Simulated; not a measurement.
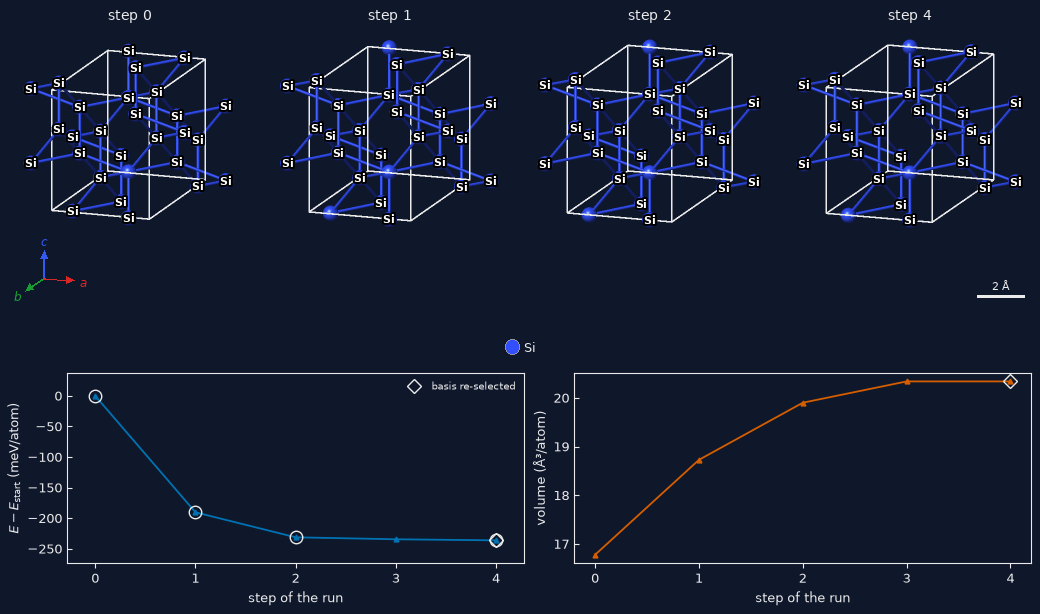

Frames of a relaxation of crystalline Si (a generated structure, set up in Cmmm) (coarse preliminary run), marked on the history of the run. Style: ball-and-stick. Shown: the cell of the calculation, from a free direction.

Level of theory: DFT PBE, scalar-relativistic, plane waves, PAW.

Input
```yaml
crystal:
  lattice:
    - [2.34519935, -3.60006037, 0.0]
    - [2.34519935, 3.60006037, 0.0]
    - [0.0, 0.0, 5.9615516]
  atoms:
    - { symbol: Si, position: [0.5, 0.5, 0.19133929] }
    - { symbol: Si, position: [0.5, 0.5, 0.80866071] }
    - { symbol: Si, position: [0.0, 0.5, 0.69133914] }
    - { symbol: Si, position: [0.5, 0.0, 0.30866086] }
    - { symbol: Si, position: [0.5, 0.0, 0.69133914] }
    - { symbol: Si, position: [0.0, 0.5, 0.30866086] }
basis:
  ecutwfc: 420
kpoints:
  mp_grid: { grid: [4, 4, 4] }
hamiltonian:
  xc: pbe
scf:
  occupations: { method: gaussian, width: 0.1 }
  lower_state_search: "off"
output:
  forces: true
  stress: true
  eigenvalues: true
relax:
  adjacent_minimum: "off"
  f_tol: 0.04
  max_steps: 70
  cell: { stress_tol: 0.4 }
```

Launched with:
```bash
dft run input.yaml --threads 1 --pin off --max-ram 2560MiB --backend cpu --events-out ev --progress --plain --runs-dir out
```

Describe the path.

Answer. The largest moves relative to the cell, 0.026 Å, are those of Si1 and Si2. Si2 goes along +c. Cell: a = b 4.297 → 4.650 Å (+8.2 %), c 5.962 → 6.228 Å (+4.5 %), γ 113.8° → 115.0°. Volume +21.2 %. Near-neighbour distances that change, for instance: Si1–Si4 2.259 → 2.446 Å, Si3–Si5 2.345 → 2.497 Å, Si3–Si6 2.281 → 2.376 Å, Si1–Si2 2.281 → 2.331 Å. The space group stays Cmmm (No. 65). After 3 accepted moves (4 points after the start) the energy has fallen by 236 meV per atom. Largest force component: 1.2 eV/Å at the start, 0.013 eV/Å at the end. The pressure goes from 22.95 to 0.17 GPa. The SCF was repeated once at an unchanged geometry on a basis and grid sized afresh for the cell, which shifted the energy by 1.8 meV per atom at most. Energy changes below include the shifts from bases selected anew. From step 0 to 1: volume +11.6 %, energy −190 meV per atom. From step 1 to 2: volume +6.3 %, energy −40.9 meV per atom. From step 2 to 4: volume +2.2 %, energy −5.0 meV per atom.

| step | E − E(0), meV/atom | largest force component, eV/Å | pressure, GPa | volume, Å³/atom | note |
| --- | --- | --- | --- | --- | --- |
| 0 | 0.00 | 1.2018 | 22.95 | 16.778 |  |
| 1 | -190.36 | 0.6245 | 7.95 | 18.728 |  |
| 2 | -231.25 | 0.1283 | 1.87 | 19.901 |  |
| 3 | -234.45 | 0.0116 | 0.06 | 20.338 |  |
| 4 | -236.21 | 0.0131 | 0.17 | 20.338 | same geometry, new basis |

The PBE cell relaxation behind this (6 atoms in its input) took 4.9 s on one thread of AMD EPYC 9R45 (Zen 5), with a peak memory of 0.42 GiB. The host was shared with other jobs. The program was a development build.
